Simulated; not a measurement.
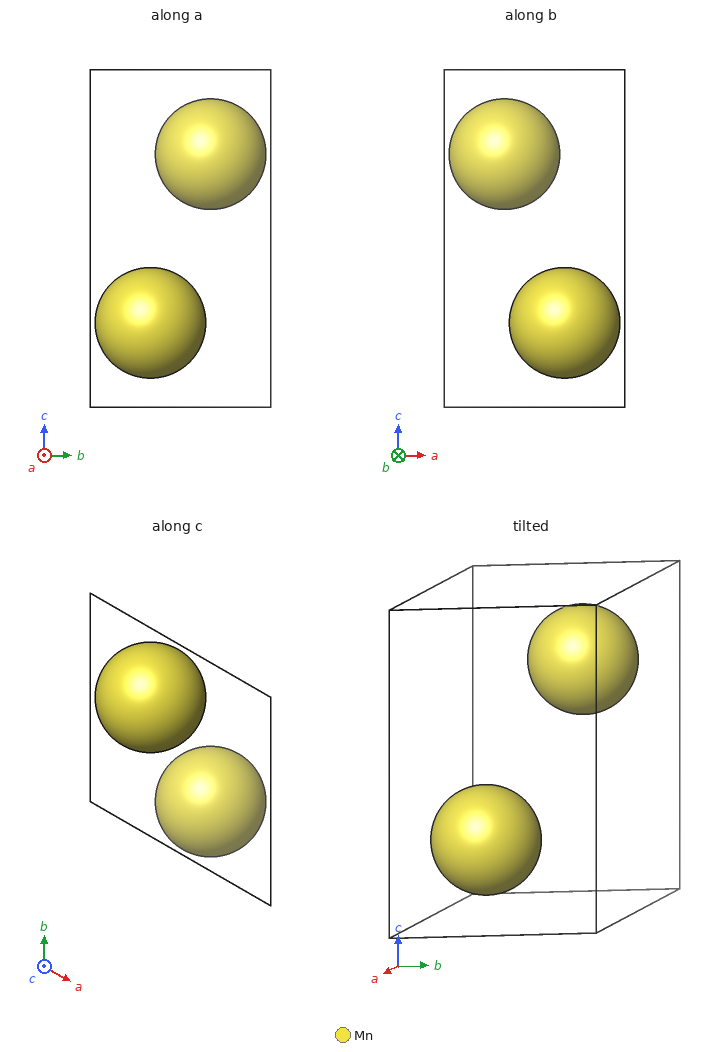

The image is a spheres-only drawing of a crystal, viewed along the a axis, along the b axis, along the c axis and slightly off an axis. The wireframe shows the conventional unit cell.

Lattice parameters: a = 2.4249 Å, b = 2.4249 Å, c = 3.9245 Å, α = 90.000°, β = 90.000°, γ = 120.000°.

> Write down what is shown as a CIF with its space group and independent sites.

```cif
data_structure
_symmetry_space_group_name_H-M 'P 63/m m c'
_symmetry_Int_Tables_number 194
_cell_length_a 2.4249
_cell_length_b 2.4249
_cell_length_c 3.9245
_cell_angle_alpha 90.000
_cell_angle_beta 90.000
_cell_angle_gamma 120.000
_cell_volume 19.98
loop_
_atom_site_label
_atom_site_type_symbol
_atom_site_symmetry_multiplicity
_atom_site_Wyckoff_symbol
_atom_site_fract_x
_atom_site_fract_y
_atom_site_fract_z
_atom_site_occupancy
Mn1 Mn 2 d 0.3333 0.6667 0.7500 1
```

It goes back to a structure type filled with this element by a generator (whether the element takes this form wasn't checked). Earlier steps of the study may have refined or changed the cell and positions. A calculation with the program used it as input.

At this level of theory the cell isn't at rest (compressed, at 27 GPa), so its distances can differ from those at equilibrium, the more so the softer the solid.

Run time: the revPBE equation of state behind this (2 atoms in its input) took 17 s (wall time) on 2 threads (processor not recorded). The program was a development build.
